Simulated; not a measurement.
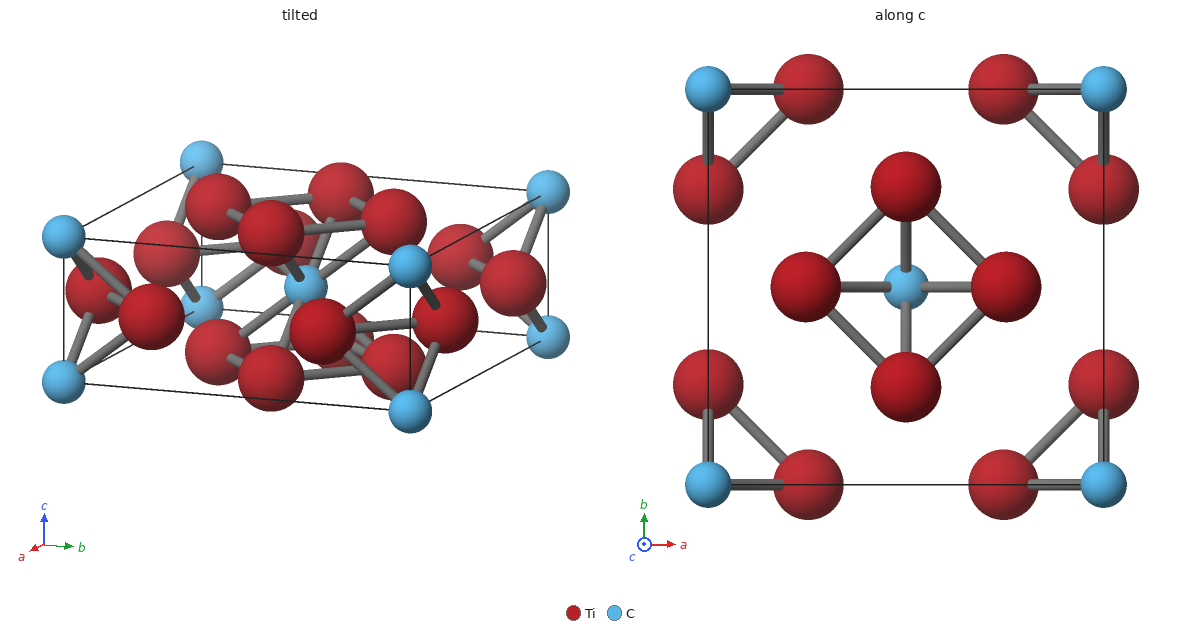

This ball-and-stick model is shown slightly off an axis and along the c axis. Thin lines show the conventional unit cell, with boundary atoms drawn in all their periodic places. Cell: a = 7.13 Å, b = 7.13 Å, c = 2.84 Å, α = 90.00°, β = 90.00°, γ = 90.00°.

The initial geometry was a structure type filled with these elements by a generator (whether the compound takes this form wasn't checked). Earlier steps of the study may have refined or changed the cell and positions. The program was used for an electronic-structure calculation on it.

### What is this?

The solid is Ti₄C. The atoms follow space group I4/mmm (No. 139); the Bravais lattice is body-centred tetragonal. The cell has 10 atoms, namely 8 Ti, 2 C. Within bonding distance, the neighbour counts come to Ti 4 and C 8. Some metal-metal contacts may not be counted.

Calculation details: unnamed code, DFT PBE, scalar-relativistic, plane waves, PAW; a 420 eV plane-wave basis, k-points about 0.17 Å⁻¹ apart, Gaussian smearing of 0.1 eV, no spin polarisation.

### Metal or not?

No gap: in this calculation bands cross the Fermi level.

### List the Bader charges.

Ti +0.47 e; C -1.89 e.

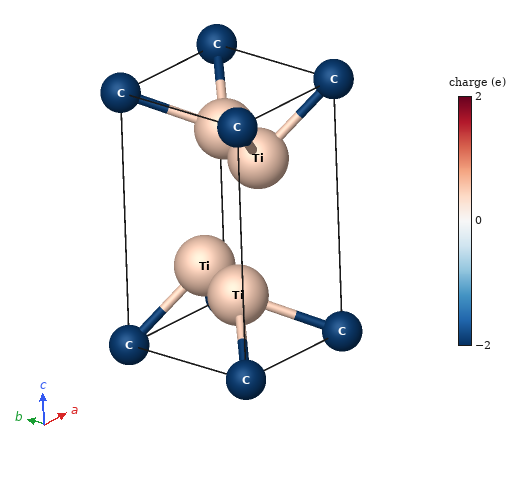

The atoms coloured by those charges. The run's cell of 5 atoms is drawn in a reduced setting, so axes and origin can differ from the first picture.

### Are forces and stress small enough to call this relaxed?

Yes. All forces vanish to within 0.01 eV/Å. The pressure is 0.0 GPa, close to zero.

Time and hardware: the PBE single point behind this (5 atoms in its input) took 2.2 min of wall time on one thread of Intel Xeon at 2.7 GHz, with a peak memory of 0.95 GiB. Command: `dft run input.yaml --threads 1 --pin off --max-ram 2560MiB --backend cpu --events-out ev --progress --plain --runs-dir out`. The host was shared with other jobs. The program was a development build.
